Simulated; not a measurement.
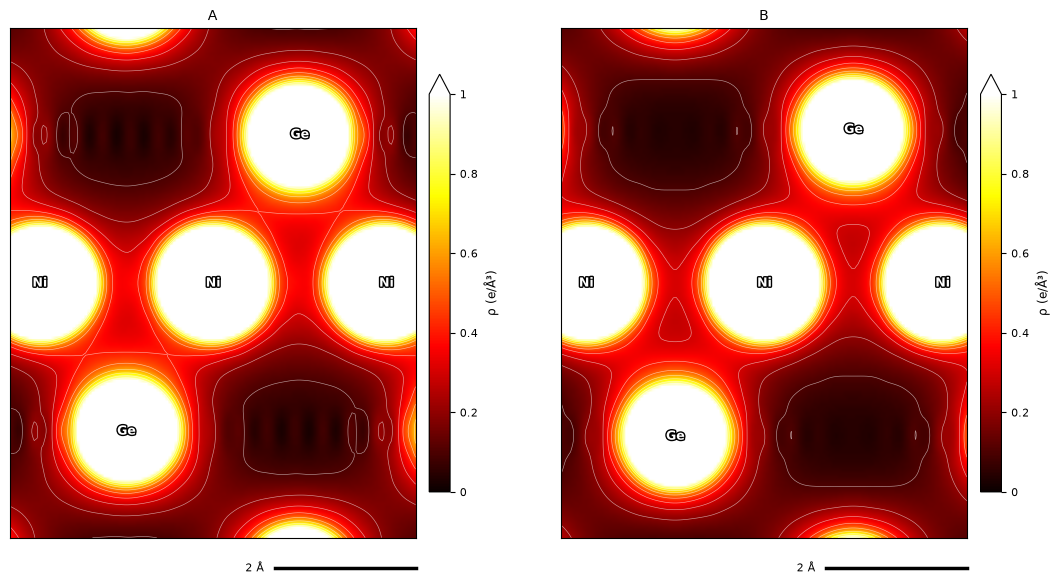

NiGe. The valence charge density (pseudo) of two cells that differ in size and shape, on the (110) plane of each (indices in the axes of the calculation cell), at one length scale and on one colour scale: B has 15.6 Å³ an atom and A 14.2.

All numbers below come from an electronic-structure code, DFT PBE, scalar-relativistic, plane waves, PAW.

In a PAW calculation such maps are meaningful between the atoms, not at the nuclei.

The larger cell:

```xyz
4
Lattice="3.7772 0.0000 0.0000 -1.8886 3.2711 0.0000 0.0000 0.0000 5.0665" Properties=species:S:1:pos:R:3 pbc="T T T"
Ni    0.0000    0.0000    0.0000
Ni    0.0000    0.0000    2.5332
Ge    0.0000    2.1807    1.2666
Ge    1.8886    1.0904    3.7999
```

The smaller cell: a = 3.651 Å, b = 3.651 Å, c = 4.928 Å, α = 90.00°, β = 90.00°, γ = 120.00°.

Question: What changes from the larger cell to the smaller?

Answer: From the larger cell to the smaller, the shortest Ni–Ni contact goes from 2.53 to 2.46 Å, and the density at its midpoint from 0.31 to 0.36 e/Å³; Ni–Ge goes from 2.52 to 2.44 Å, and the density at its midpoint from 0.35 to 0.4 e/Å³; the pressure goes from −10 to 0.0 GPa.

Wall-clock times with 4 atoms in the input: PBE fixed-volume relaxation, 53 s; PBE single point, 62 s. They ran on one thread of Arm Neoverse V1. The times give a sense of scale, and aren't a controlled comparison. The hosts were shared, and the program was a development build.
